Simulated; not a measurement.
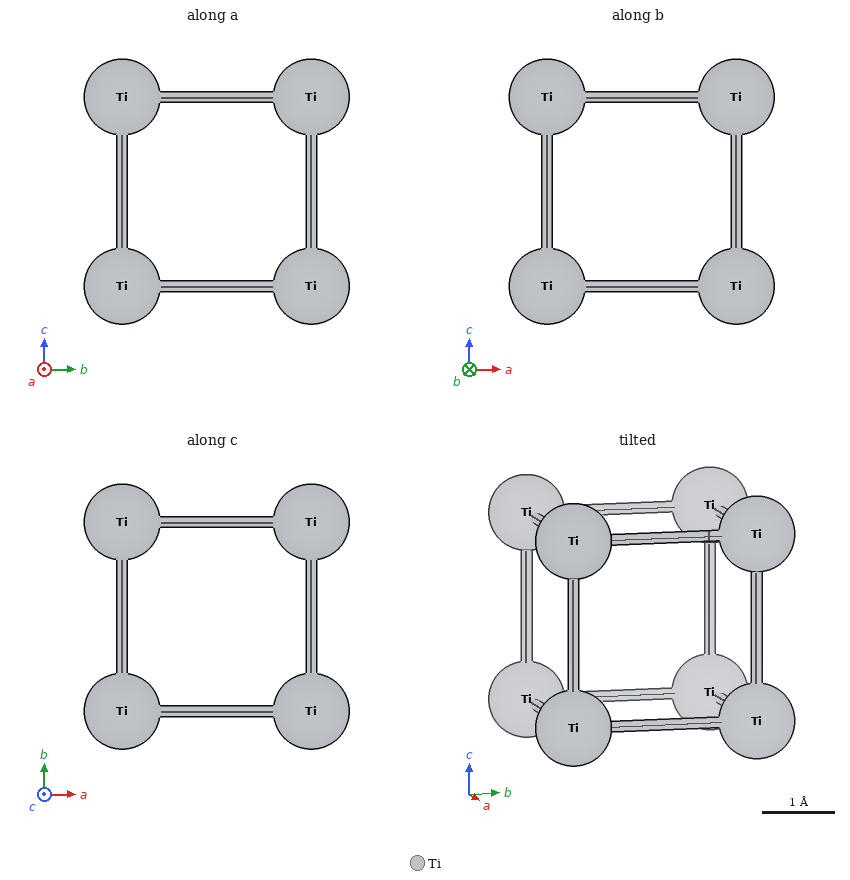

This ball-and-stick model is shown along the a axis, along the b axis, along the c axis and slightly off an axis. The box is the conventional unit cell; atoms on or close to its faces, edges and corners are drawn wherever they repeat.

Lattice parameters: a = 2.6451 Å, b = 2.6451 Å, c = 2.6451 Å, α = 90.000°, β = 90.000°, γ = 90.000°.

**Put the structure into a CIF in P1 with every atom of the cell.**

```cif
data_structure
_symmetry_space_group_name_H-M 'P 1'
_symmetry_Int_Tables_number 1
_cell_length_a 2.6451
_cell_length_b 2.6451
_cell_length_c 2.6451
_cell_angle_alpha 90.000
_cell_angle_beta 90.000
_cell_angle_gamma 90.000
_cell_volume 18.51
loop_
_atom_site_label
_atom_site_type_symbol
_atom_site_fract_x
_atom_site_fract_y
_atom_site_fract_z
_atom_site_occupancy
Ti1 Ti 0.0000 0.0000 0.0000 1
```

Origin of the cell: a structure type filled with this element by a generator (whether the element takes this form wasn't checked). The geometry is the end of a relaxation with the program, DFT, PBE, plane waves (420 eV) with PAW, scalar-relativistic.

Timing: a run of the PBE relaxation behind this needed 5 s (wall time) on 2 threads of Arm Neoverse V2, with a peak memory of 0.28 GiB. Command: `dft run input.yaml --threads 2 --pin off --max-ram 6144MiB --backend cpu --events-out ev --progress --plain --runs-dir out`. The host was shared, so the time is rough. The program was a development build.
